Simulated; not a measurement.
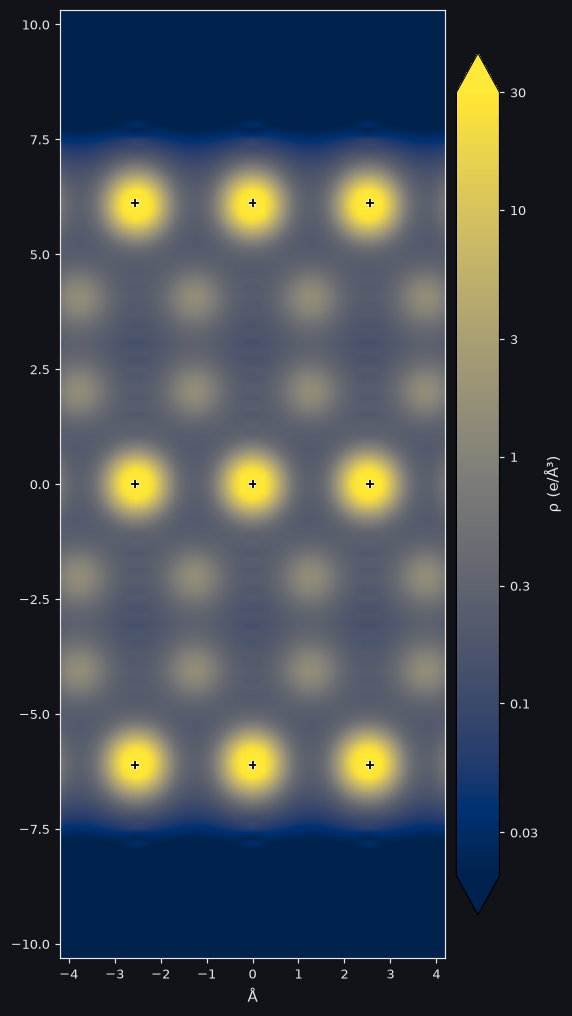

The valence charge density (pseudo) on a plane through atoms (crosses mark nuclei in the plane).

All numbers below come from DFT PBE+D3(BJ), scalar-relativistic, plane waves, PAW.

Candidates:
A. Te2W (slab), a = 3.48 Å, b = 6.25 Å, c = 33.16 Å, α = 90.00°, β = 90.00°, γ = 90.00°. 
B. Cu (slab), a = 2.56 Å, b = 2.56 Å, c = 26.52 Å, α = 90.00°, β = 90.00°, γ = 120.00°. Computed without spin polarisation.

**Which candidate gave the map?**

Candidate B: Cu on the (11̄0) plane of the calculation cell, a cut from vacuum to vacuum, which holds Cu. Cu–Cu (2.56 Å): the density is about 0.27 e/Å³ at the midpoint.

Run times: of two timed runs behind this (PBE+D3(BJ) relaxation), the shorter took 22 s of wall time and the longer 3.8 min, on 8 threads of Intel Xeon Platinum 8488C (Sapphire Rapids). Shared hosts; development build.
